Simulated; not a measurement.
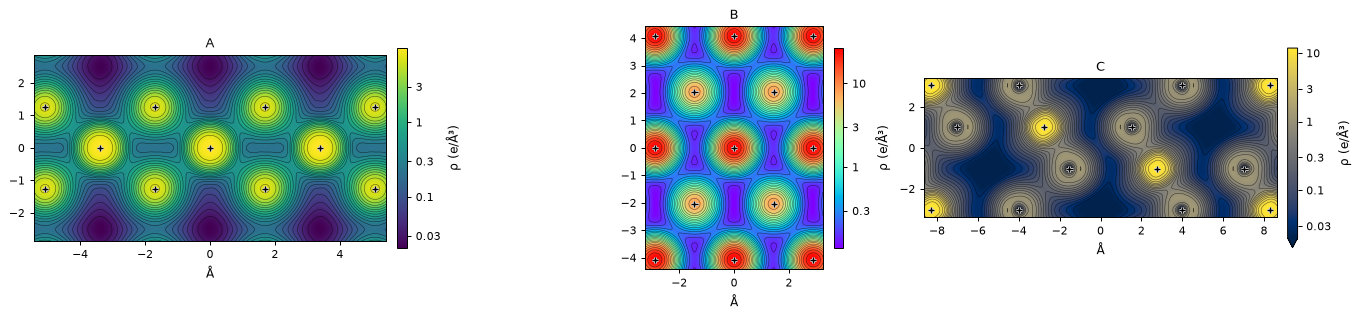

The valence pseudo-density of 3 systems, each on a plane through atoms (crosses mark nuclei in the plane).

Level of theory: DFT, HSE06, plane waves, PAW.

System 1: PtS2, the (110) plane of the conventional cell. Space group R-3m; started from the CdCl2 (3R octahedral) bulk prototype, which need not be the ambient phase; not relaxed (largest force 0.3 eV/Å).

```yaml
crystal:
  lattice:
    - [3.52889, 0.00000, 0.00000]
    - [-1.76444, 3.05610, 0.00000]
    - [0.00000, 0.00000, 16.56914]
  atoms:
    - { symbol: Pt, position: [0.00000, 0.00000, 0.00000] }
    - { symbol: Pt, position: [0.66667, 0.33333, 0.33333] }
    - { symbol: Pt, position: [0.33333, 0.66667, 0.66667] }
    - { symbol: S, position: [0.00000, 0.00000, 0.25830] }
    - { symbol: S, position: [0.66667, 0.33333, 0.59164] }
    - { symbol: S, position: [0.33333, 0.66667, 0.92497] }
    - { symbol: S, position: [0.66667, 0.33333, 0.07503] }
    - { symbol: S, position: [0.33333, 0.66667, 0.40836] }
    - { symbol: S, position: [0.00000, 0.00000, 0.74170] }
```

System 2: CdO, the (11̄0) plane of the conventional cell. Space group Pm-3m; started from the CsCl prototype, which need not be the ambient phase.

```cif
data_structure
_symmetry_space_group_name_H-M 'P 1'
_symmetry_Int_Tables_number 1
_cell_length_a 2.8886
_cell_length_b 2.8886
_cell_length_c 2.8886
_cell_angle_alpha 90.000
_cell_angle_beta 90.000
_cell_angle_gamma 90.000
_cell_volume 24.10
loop_
_atom_site_label
_atom_site_type_symbol
_atom_site_fract_x
_atom_site_fract_y
_atom_site_fract_z
_atom_site_occupancy
Cd1 Cd 0.00000 0.00000 0.00000 1
O1 O 0.50000 0.50000 0.50000 1
```

System 3: TiO2, the (100) plane of the conventional cell. Space group I4/mmm; started from the fluorite prototype, which need not be the ambient phase; changed on purpose from its base cell (uniaxial z strain +5.0%); computed pressure about −16 GPa in this cell; computed without spin polarisation.

### Match each panel to its system.

Panel A is system 3, TiO2: the plane holds Ti and O. Ti–O (2.11 Å): ρ is about 0.51 e/Å³ halfway. Panel B is system 2, CdO: the plane holds Cd and O. Cd–O (2.50 Å): ρ is about 0.26 e/Å³ halfway. Panel C is system 1, PtS2: the plane holds Pt and S. Pt–S (2.39 Å): ρ at the midpoint is about 0.68 e/Å³.

Time and hardware: 3 timed runs behind this (HSE06 single point; inputs of 2 to 3 atoms) needed 12 s to 3.7 min of wall time each, on 2 to 4 threads (processor not recorded). Launch command of the longest: `dft run input.yaml --threads 2 --pin off --max-ram 2211MiB --backend cpu --events-out ev --progress --plain --runs-dir out`. The program was a development build.
